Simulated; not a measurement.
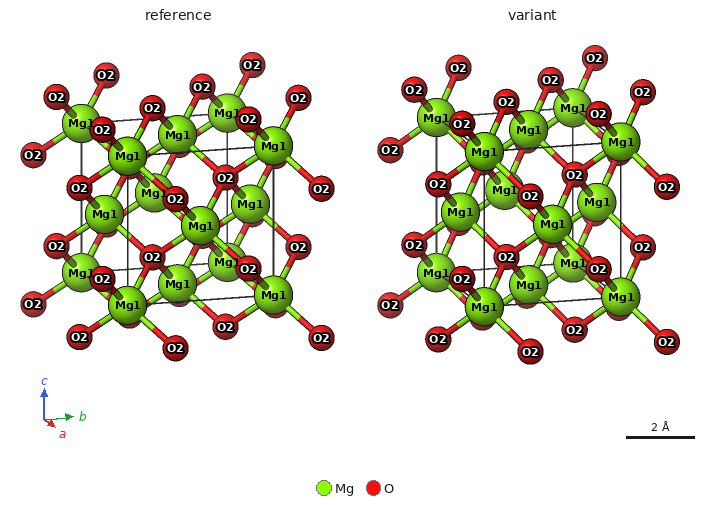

Left: solid MgO (built on the zincblende type) at its r2SCAN-relaxed geometry. Right: the same structure after one change, at the same scale. Style: ball-and-stick. Shown: the conventional cell (4 times the calculation's cell), slightly off an axis. Lengths and directions refer to the drawn axes.

These are results of DFT, PBE, plane waves, PAW, not measurements. Settings: plane-wave cutoff 420 eV; k-point mesh 10 × 10 × 10; occupations fermi dirac; smearing width 0.02 eV; no spin polarisation.

**What was changed?**

The cell is strained by −6.6 % along b and +4.0 % across it (volume +1.1 %). The atoms and the free axis were relaxed with r2SCAN under that strain, and this is a single point on that geometry.

**How do the computed properties respond?**

It costs 5.3 meV per atom. The pressure goes from 3.9 to 1.8 GPa. The principal stresses (compression positive) are 3.4 GPa along b and 1.0 GPa across it. All forces vanish by symmetry. The band gap goes from 3.66 to 3.45 eV. Some distances before and after: Mg–O 1.976 → 1.988 Å. The space group (tolerance 0.01 Å) goes from F-43m (No. 216) to I-4m2 (No. 119).

Cost: of two timed runs behind this (PBE single point; inputs of 2 atoms), the shorter took 1.1 s of wall time and the longer 2 s, on 2 threads (processor not recorded). The program was a development build.
